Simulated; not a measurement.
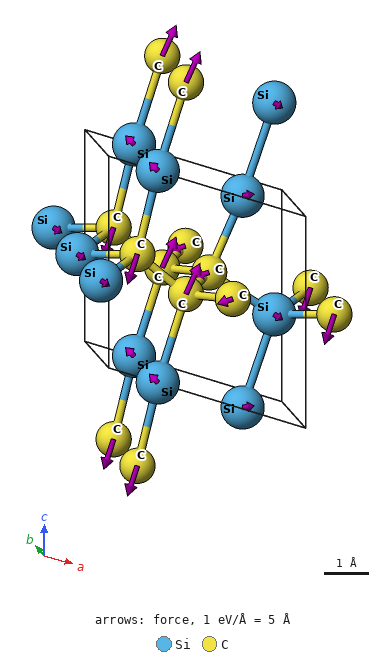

Starting geometry of solid SiC (a generated structure, set up in Pm) with the computed forces as purple arrows. Style: ball-and-stick. Shown: the cell of the calculation, slightly off an axis.

Level of theory: DFT PBE, scalar-relativistic, plane waves, PAW. Set-up: plane-wave cutoff 420 eV; k-point mesh 8 × 14 × 8; occupations gaussian; smearing width 0.1 eV; no spin polarisation; cell and atoms relaxed; force threshold 0.01 eV/Å; at most 80 steps.

Is this structure relaxed? If not, where do the atoms go?

Answer. It isn't relaxed: the largest force vector, on a C atom, is 0.16 eV/Å. The final displacements follow the starting forces only in part (cosine between the two patterns 0.41). The atom that moves furthest relative to the cell is a Si atom (0.098 Å along +a). By element the largest moves are Si 0.098 Å, C 0.029 Å. The drawn cell changes as follows: a 4.909 → 4.899 Å (−0.2 %), b unchanged at 2.757 Å, c 5.005 → 5.027 Å (+0.4 %), β 109.5° → 109.6°; the volume changes by +0.2 %. Among the contacts that change: C–Si 2.164 → 2.203 Å, C–Si 2.005 → 2.016 Å, C–C 1.517 → 1.508 Å, C–Si 1.941 → 1.950 Å. Among the angles between lasting bonds that change: Si–Si–C 175.1° → 169.3°, Si–Si–C 105.8° → 109.5°, C–Si–C 176.0° → 173.7°. The space group stays Pm (No. 6). Over 11 accepted moves (15 points after the start) the energy falls by 1.2 meV per atom. The largest force component goes from 0.16 to 0.0032 eV/Å. Pressure: −0.23 GPa at the start and 0.02 GPa at the end. The line search rejected the trial steps at points 3, 7, 9 of the run, counted from 0. At 1 point the geometry stayed and the basis and grid were re-selected for the new cell (energy shift of less than 0.05 meV per atom at most each time). The run took 9 min on 1 thread of Intel(R) Xeon(R) Platinum 8259CL CPU @ 2.50GHz (Skylake/Cascade Lake) (shared host), peak memory 0.69 GiB.
